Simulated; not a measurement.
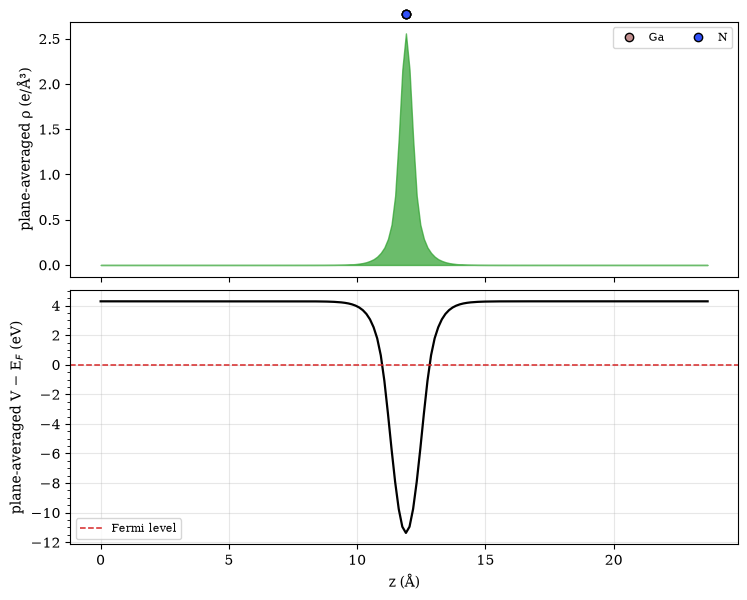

Figure. Ga₃N. Plane average of the electrostatic potential energy of an electron and of the valence pseudo-density across the slab. Circles mark the heights of the atoms.

A structure generated by program, which may or may not match a known phase.

Level of theory: DFT PBE, scalar-relativistic, plane waves, PAW.

### How far below the vacuum level is the Fermi level?

The potential is flat in the vacuum, 4.28 eV above the Fermi level; this is the work function, the same on both faces.

### What are the slab's thickness and the vacuum gap?

The outermost nuclei are 0.0 Å apart, in 1 atomic plane; the rest of the cell's height, 23.8 Å, is vacuum.

Time and hardware: the PBE cell relaxation behind this (4 atoms in its input) needed 1.7 min (wall time) on one thread of Arm Neoverse V1, with a peak memory of 0.73 GiB. The host was shared, and the program was a development build.
